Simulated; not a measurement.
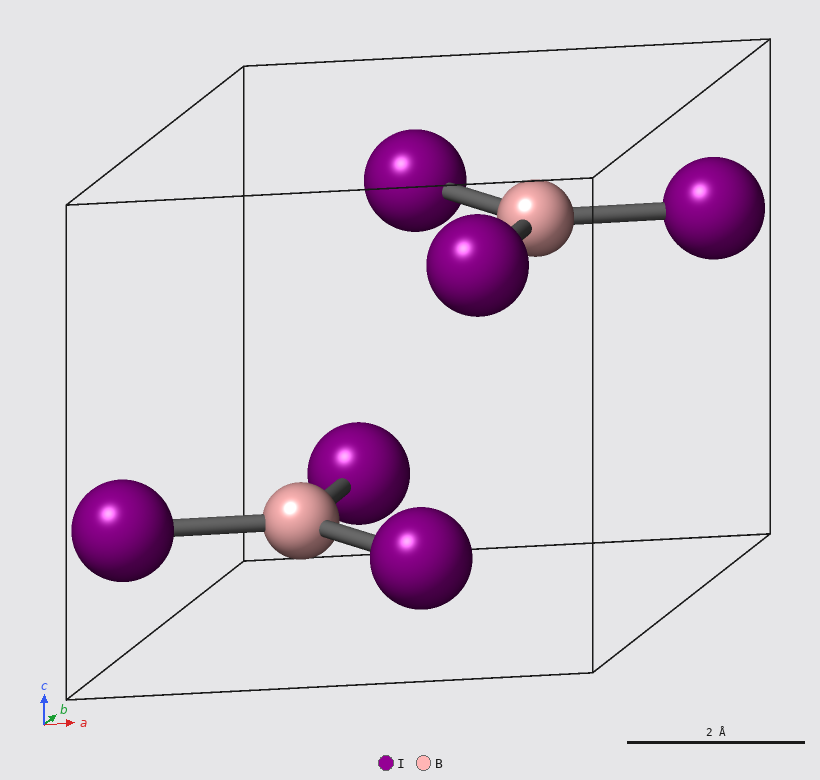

Ball-and-stick drawing of the structure, looking slightly off an axis. The edges of the simulation cell are marked. Finite groups of bonded atoms are drawn whole.

All computed values are from DFT, PAW plane waves, r2SCAN. Settings: 500 eV cutoff, k-grid 4×4×4, Fermi-Dirac smearing of 0.1 eV, no spin polarisation. The pressure of the cell is 20 GPa.

What net charge does each kind of atom have (Bader)?

Answer. B +0.54 e; I -0.18 e.

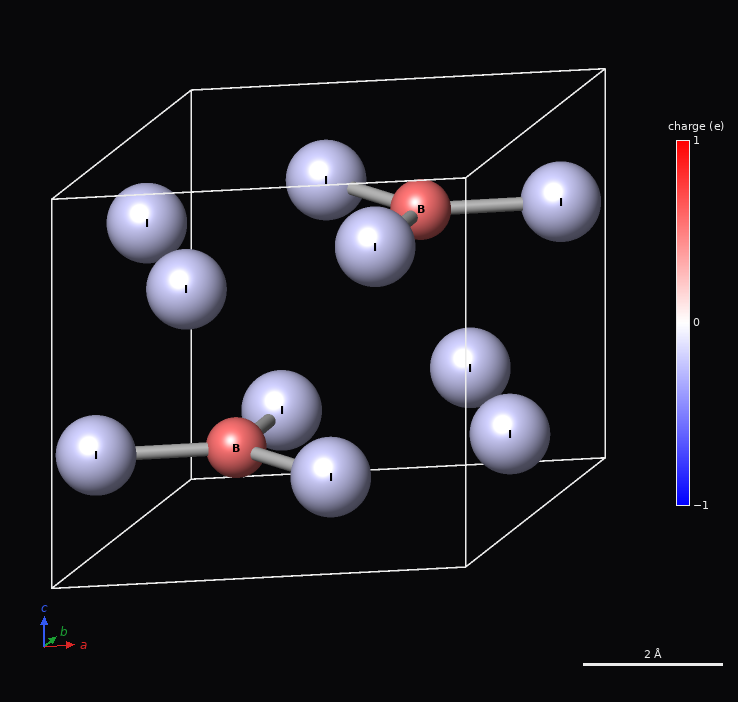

The atoms coloured by those charges.

The cell started as a generated cell, made by putting these elements into a known structure type (the compound may or may not exist in this form). It is drawn as it came out of a relaxation with DFT, PAW plane waves, r2SCAN.

At this level of theory the cell isn't at rest (compressed, at 20 GPa), so its distances can differ from those at equilibrium, the more so the softer the solid.

Cost: the run behind this (8 atoms in its input) took 3.5 min (wall time) on 2 threads of Intel Xeon Platinum 8488C (Sapphire Rapids), with a peak memory of 1.6 GiB. The host was shared, and the program was a development build.
